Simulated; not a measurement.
```cif
data_structure
_symmetry_space_group_name_H-M 'P 1'
_symmetry_Int_Tables_number 1
_cell_length_a 4.7403
_cell_length_b 4.7403
_cell_length_c 4.7403
_cell_angle_alpha 90.000
_cell_angle_beta 90.000
_cell_angle_gamma 90.000
_cell_volume 106.51
loop_
_atom_site_label
_atom_site_type_symbol
_atom_site_fract_x
_atom_site_fract_y
_atom_site_fract_z
_atom_site_occupancy
Si1 Si 0.00000 0.00000 0.00000 1
Si2 Si 0.50000 0.50000 0.00000 1
Si3 Si 0.50000 0.00000 0.50000 1
Si4 Si 0.00000 0.50000 0.50000 1
Ni1 Ni 0.50000 0.00000 0.00000 1
Ni2 Ni 0.00000 0.50000 0.00000 1
Ni3 Ni 0.00000 0.00000 0.50000 1
Ni4 Ni 0.50000 0.50000 0.50000 1
```

Space group Fm-3m; a structure generated by program, which may or may not match a known phase; computed without spin polarisation.

These are results of DFT PBE, scalar-relativistic, plane waves, PAW, not measurements.

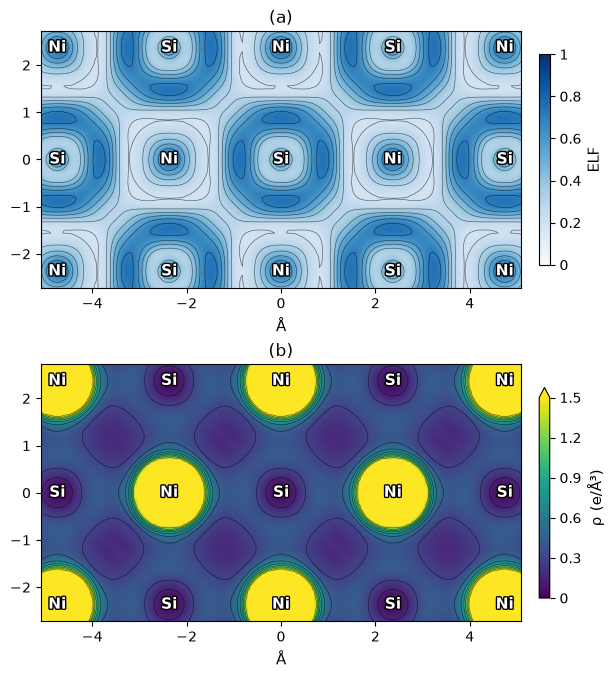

SiNi. (a) ELF; (b) valence charge density (pseudo) on the (100) plane of the conventional cell.

Question: Read the bonding off the picture.

Answer:
- The plane passes through Si and Ni nuclei.
- Si–Ni (2.37 Å): ρ at the midpoint is about 0.42 e/Å³; the ELF peaks at about 0.75 in the valence shell of Si, 0.9 Å from its nucleus, and is about 0.50 at the midpoint.
- Between the atoms the lowest density in this plane is 0.17 e/Å³.
- The features right at Ni lie inside the PAW spheres, where the map follows smoothed inner orbitals and isn't to be read closely.

The PBE cell relaxation behind this (2 atoms in its input) needed 37 s of wall time on one thread of Intel Xeon Platinum 8175M (Skylake/Cascade Lake), with a peak memory of 0.45 GiB. Command: `dft run input.yaml --threads 1 --pin off --max-ram 2560MiB --backend cpu --events-out ev --progress --plain --runs-dir out`. The host was shared, so the time is rough. The program was a development build.
